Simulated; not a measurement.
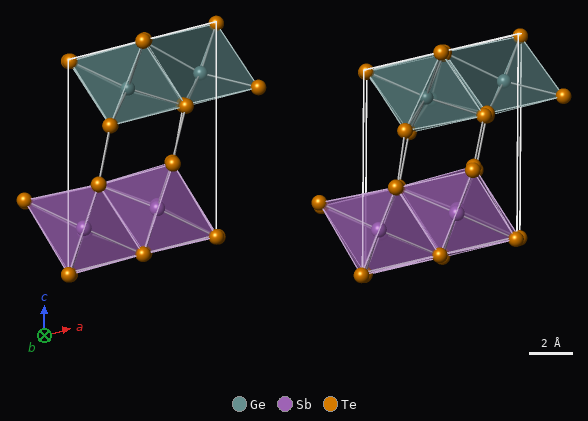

Two geometries of crystalline Ge3Sb4Te12 (a generated structure, set up in P1) (coarse preliminary run), drawn at one scale. One is the start of a relaxation, the other its converged end. The picture is a polyhedral view of the cell of the calculation, seen along the b axis.

Level of theory: DFT PBE, scalar-relativistic, plane waves, PAW. Settings: plane-wave cutoff 420 eV; k-point mesh 3 × 3 × 2; occupations gaussian; smearing width 0.1 eV; no spin polarisation; cell and atoms relaxed; force threshold 0.04 eV/Å; at most 25 steps.

Which geometry has the lower energy?

The right one is the relaxed one. Case: 1 of 4 Ge atoms taken out at random, relaxed further on a centred mesh. The atom that moves furthest relative to the cell is a Te atom (0.19 Å along [−3 0 −1]). Largest moves by element: Te 0.19 Å, Ge 0.17 Å, Sb 0.10 Å. The volume changes by +0.8 %, with a 8.288 → 8.650 Å (+4.4 %), b 8.407 → 8.606 Å (+2.4 %), c 10.650 → 10.202 Å (−4.2 %), α 72.3° → 71.0°, γ 61.0° → 59.8°. Among the contacts that change: Te–Te 3.201 → 2.913 Å, Ge–Te 3.160 → 3.386 Å, Te–Te 3.243 → 3.067 Å, Ge–Te 3.454 → 3.318 Å. Bond angles that change, for instance: Te–Sb–Te 80.0° → 87.8°, Ge–Te–Sb 106.5° → 98.9°, Te–Ge–Te 92.3° → 99.4°. The space group stays P1 (No. 1). The energy falls by 13.6 meV per atom in 5 accepted moves (6 points after the start). The largest force component goes from 0.12 to 0.034 eV/Å. The pressure goes from 0.00 to 0.01 GPa. At 1 point the geometry stayed and the basis and grid were re-selected for the new cell (energy shift of less than 0.05 meV per atom at most each time).

The PBE cell relaxation behind this (19 atoms in its input) took 3.9 min of wall time on 4 threads of AMD EPYC 7R43 (Zen 3), with a peak memory of 2.7 GiB. Command: `dft run input.yaml --threads 4 --pin off --max-ram 9216MiB --backend cpu --events-out ev --progress --plain --runs-dir out`. The host was shared, and the program was a development build.
